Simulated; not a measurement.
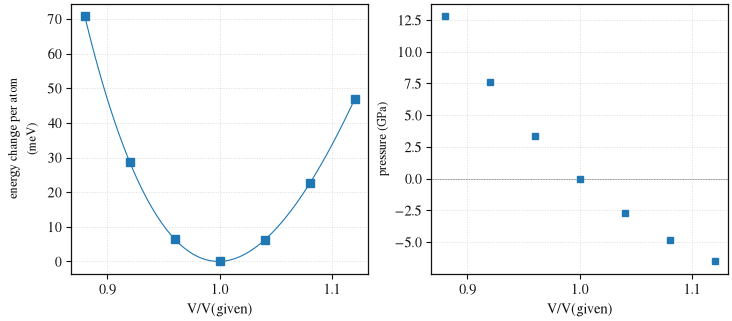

Figure. Energy change per atom and pressure against V/V(given) for Al, space group P6_3/mmc (No. 194).

V(given) is 16.80 Å³/atom.

A third-order Birch–Murnaghan fit gives V0 = 16.78 Å³/atom, B0 = 75.4 GPa and B′ = 4.6. The energy change per atom is 70.85 meV at V/V(given) 0.88 and 46.84 meV at 1.12; the lowest computed point is at V/V(given) 1.00 (0.00 meV). The pressure falls from 12.83 GPa at V/V(given) 0.88 to −6.53 GPa at 1.12, and changes sign near 1.00.

Calculation: plane-wave DFT, scalar-relativistic PAW made under PBE with cores redone for the functional, no dispersion; the given relaxed cell is scaled uniformly, energy at zero smearing counts from the unscaled cell, pressure at the given Fermi-Dirac smearing is positive in compression. Level: revPBE, no spin polarisation.

- wave cutoff: 420 eV
- smearing width: 0.1 eV
- k mesh: 14×14×4

Cell as given: a = 2.859 Å, b = 2.859 Å, c = 9.489 Å, α = 90.00°, β = 90.00°, γ = 120.00°; 4 atoms.

Timing: 7 timed runs behind this (revPBE equation of state; inputs of 4 atoms) needed 1.8 to 2.9 s of wall time each (median 2.6 s), on 2 threads of Arm Neoverse V1. The hosts were shared, so the times are rough. The program was a development build.
